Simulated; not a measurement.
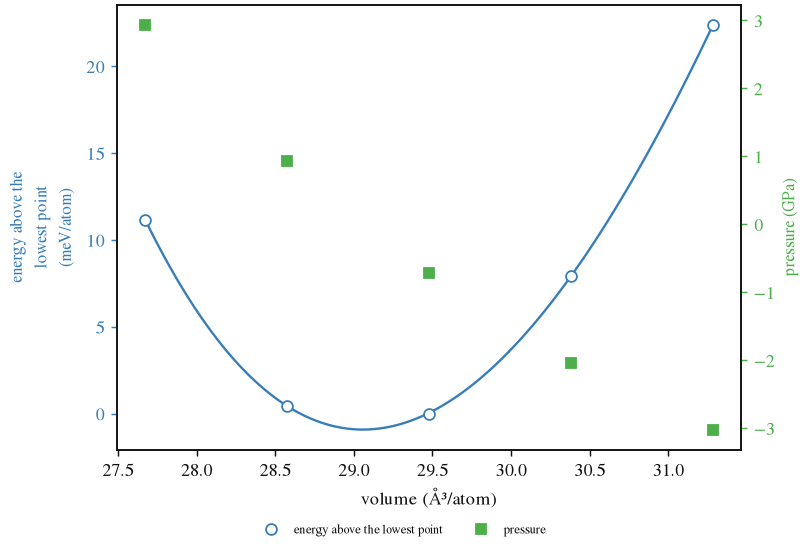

Plotted: energy above the lowest point and pressure against volume for GaSb, space group F-43m (No. 216) (one of a set of cubic test structures, which need not be the stable phase).

Method: equation of state of a cubic crystal from periodic Kohn-Sham density functional theory without spin, third-order Birch-Murnaghan fit to the free energies; pressure corrected for the finite basis (development build). Level: HSE06.

structure type zinc blende; atoms in cell 2; space group number 216; lattice centring face-centred primitive; k mesh 4×4×4; occupation method Fermi–Dirac; occupation width 0.1 eV; wave cutoff 420 eV; datasets soft-1 PAW; density tolerance 1e-10 eV; bands 18; density cutoff ratio 4; search for lower states default; exchange singularity regularized.

Q: How stiff is the solid, and where is its volume at rest?

A: A third-order Birch–Murnaghan fit gives V0 = 29.06 Å³/atom, B0 = 52.2 GPa and B′ = 6.2.

Q: How does the pressure vary with volume?

A: It falls from 2.929 GPa at volume 27.67 Å³/atom to −3.022 GPa at 31.28 Å³/atom, and changes sign near 29.08 Å³/atom.

Note: coarse k-mesh, values are not converged in k.
